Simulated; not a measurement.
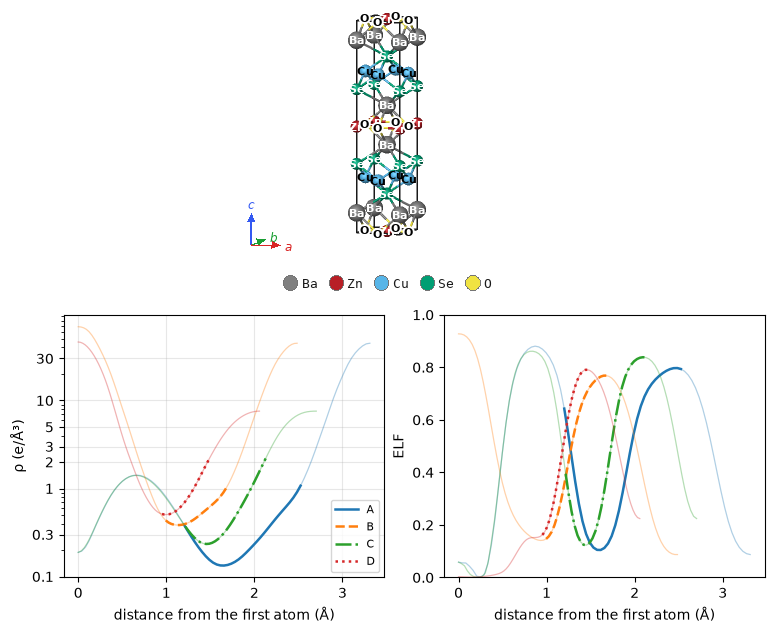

*Ba₂ZnCu₂Se₂O₂. Valence electron density and ELF along straight lines between neighbouring atoms. Thin, pale parts lie inside the atomic spheres. The structure is drawn too.*

Space group I4/mmm; a generated structure, not necessarily the stable one; computed without spin polarisation.

Level of theory: DFT PBEsol, scalar-relativistic, plane waves, PAW.

The density is the valence pseudo-density of a PAW calculation; it isn't the true density close to the nuclei.

Q: Which curve belongs to which contact (Ba–O, Ba–Se, Cu–Se and Zn–O)? The first atom named is at distance zero.

A: Curve A: Ba–Se (3.31 Å): ρ is about 0.13 e/Å³ halfway; the ELF is about 0.10 at the midpoint; a closed-shell, largely ionic contact. Curve B: Cu–Se (2.49 Å): ρ is about 0.41 e/Å³ halfway; the ELF is about 0.45 at the midpoint. Curve C: Ba–O (2.70 Å): ρ at the midpoint is about 0.26 e/Å³; the ELF is about 0.15 at the midpoint (a largely ionic contact). Curve D: Zn–O (2.06 Å): ρ is about 0.51 e/Å³ halfway; the ELF peaks at about 0.80 in the valence shell of O, 0.6 Å from its nucleus, and is about 0.20 at the midpoint; no localised pair shows between them.

Run time: a run of the PBEsol cell relaxation behind this (9 atoms in its input) took 1.9 min of wall time on 4 threads of AMD EPYC 9R45 (Zen 5), with a peak memory of 1.7 GiB. Launch command: `dft run input.yaml --threads 4 --pin off --max-ram 10240MiB --backend cpu --events-out ev --progress --plain --runs-dir out`. The host was shared, and the program was a development build.
